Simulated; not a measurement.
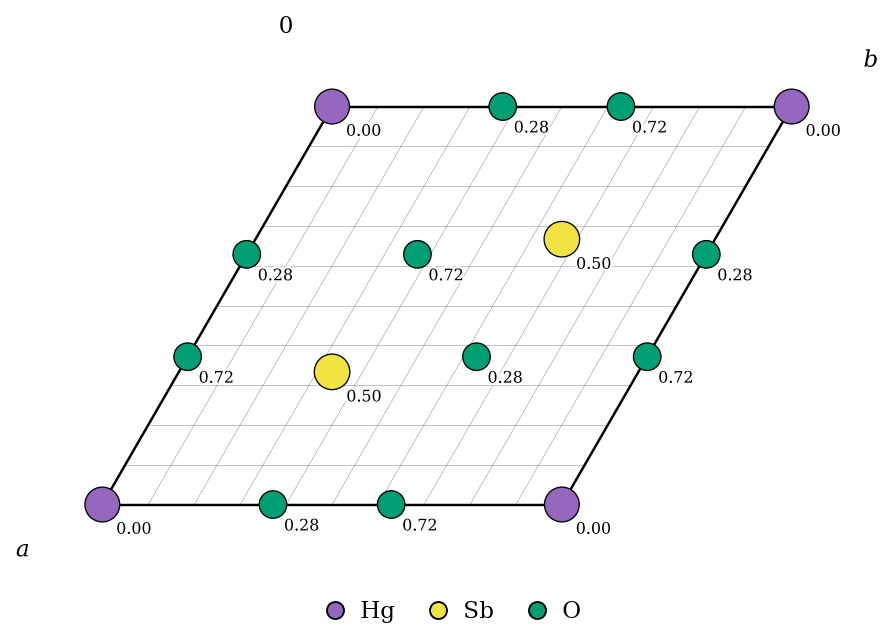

Plan of a unit cell projected along c (a down the page, b across); the numbers are heights as fractions of c, and atoms on the cell's edges are repeated. The grid marks tenths of a and b. Source: the geometry relaxed with the program, DFT, PAW plane waves, pbe; the starting structure was generated, so it need not be a known form of this composition. Symmetry computed with spglib at a tolerance of 0.002 Å; standard conventional cell.

a = 5.365 Å, b = 5.365 Å, c = 5.021 Å, α = 90.00°, β = 90.00°, γ = 120.00°.

Question: What does the cell contain?

Answer: 1 Hg, 2 Sb, 6 O: HgSb2O6, Z = 1.

Question: Which space group?

Answer: P-31m (No. 162), primitive trigonal (hexagonal lattice).

Question: Give the independent sites, coordinates to two places.

Answer:
```tsv
atom	site	symmetry	x	y	z
Hg	1a	-3.m	0.00	0.00	0.00
Sb	2d	3.2	0.33	0.67	0.50
O	6k	..m	0.37	0.00	0.28
```

Run time: the run behind this (9 atoms in its input) took 69 s (wall time) on 2 threads (processor not recorded). Launch command: `dft run input.yaml --threads 2 --pin off --max-ram 3584MiB --backend cpu --events-out ev --progress --plain --runs-dir out`. The program was a development build.
